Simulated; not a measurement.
System: Ru.

The calculation's input:

```
crystal:
  lattice:
    - [4.2119679026, 0.0, 0.0]
    - [-2.1059839513, 3.6476712036, 0.0]
    - [0.0, 0.0, 2.6469295876]
  atoms:
    - { symbol: Ru, position: [0.0, 0.0, 0.0] }
    - { symbol: Ru, position: [0.3333333333, 0.6666666667, 0.5] }
    - { symbol: Ru, position: [0.6666666667, 0.3333333333, 0.5] }
hamiltonian:
  xc: pbe
  pseudopotentials:
    kind: paw
    paw:
      Ru: "pseudopotentials/Ru.paw"
basis:
  ecutwfc: 420
  fft_grid_basis: typed
kpoints:
  mp_grid: { grid: [10, 10, 13], shift: [0, 0, 0] }
magnetization:
  spin_polarized: false
scf:
  occupations: { method: fermi_dirac, width: 0.1 }
  lower_state_search: "off"
output:
  stress: true
  write_density: true
  write_potential: true
  elf: true
  volumetric_format: npy
```

Command:

```sh
dft run input.yaml --threads 1 --pin off --max-ram 3584MiB --backend cpu --events-out ev --progress --plain --runs-dir out
```

Below, planes, directions and counts refer to the conventional cell (a = 4.21 Å, b = 4.21 Å, c = 2.65 Å, α = 90.00°, β = 90.00°, γ = 120.00°).

Space group P6/mmm; set up as Ru, omega (AlB2-type); a generated structure, not necessarily the stable one; changed on purpose from its base cell (volume × 0.96); computed pressure about 13 GPa in this cell; computed without spin polarisation.

Computed with DFT, PBE, plane waves (420 eV) with PAW, scalar-relativistic.

What can the converged valence pseudo-density and electron localisation function tell about the bonding?

Answer. Ru–Ru (2.43 Å): ρ at the midpoint is about 0.65 e/Å³; the ELF is about 0.35 at the midpoint.

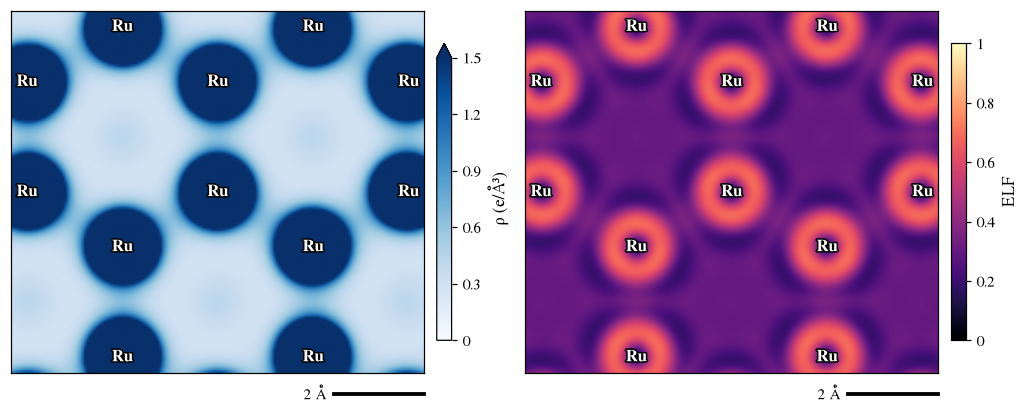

Computed valence pseudo-density and electron localisation function on the (001) plane of the conventional cell, in this order. 

In a PAW calculation such maps are meaningful between the atoms, not at the nuclei.

Cost: the PBE equation of state behind this (3 atoms in its input) needed 10 s (wall time) on one thread of Intel Xeon Platinum 8259CL (Skylake/Cascade Lake). The host was shared, and the program was a development build.
